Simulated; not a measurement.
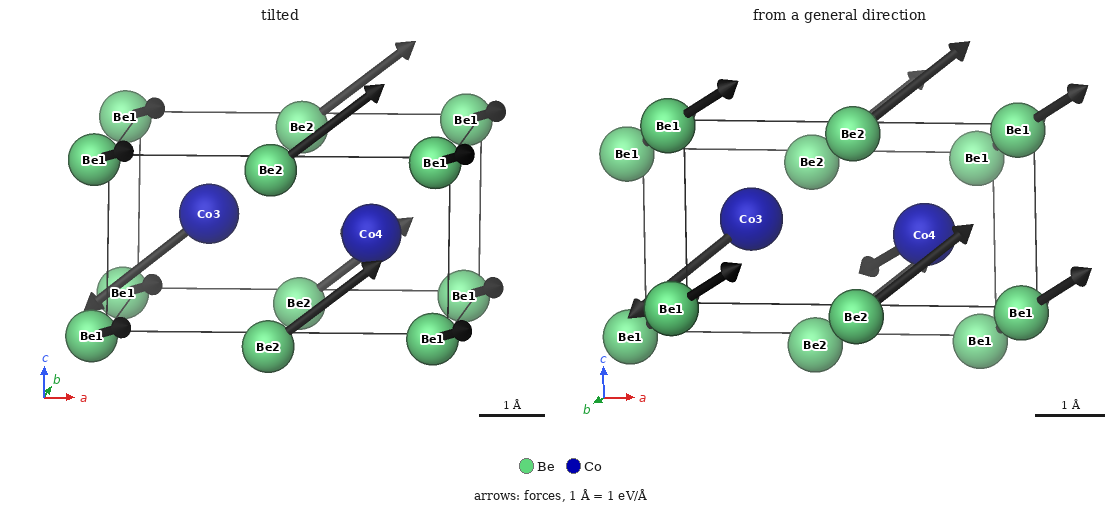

Spheres-only representation of a periodic structure, projected slightly off an axis and from a general direction. The simulation cell is drawn as a box. The arrows are the computed forces on the atoms.

System: BeCo. Run with an electronic-structure code, DFT, PAW plane waves, PBE0 and these settings: plane-wave cutoff 420 eV, k-point mesh 4×7×6, Fermi-Dirac smearing of 0.1 eV, collinear spins.

### Are the forces small enough to call this converged?

No. The atoms still feel forces of up to about 2.1 eV/Å, far above a usual threshold of 0.01 to 0.03 eV/Å.

### How large is the mean force on each element?

Mean magnitudes: about Be 1.5 eV/Å, Co 1.6 eV/Å.

What is drawn is a known structure type with the cell strained and the atoms shaken on purpose; it hasn't been relaxed. An electronic-structure calculation with the program was run on it.

The run behind this (4 atoms in its input) needed 19 min (wall time) on 2 threads (processor not recorded). The program was a development build.
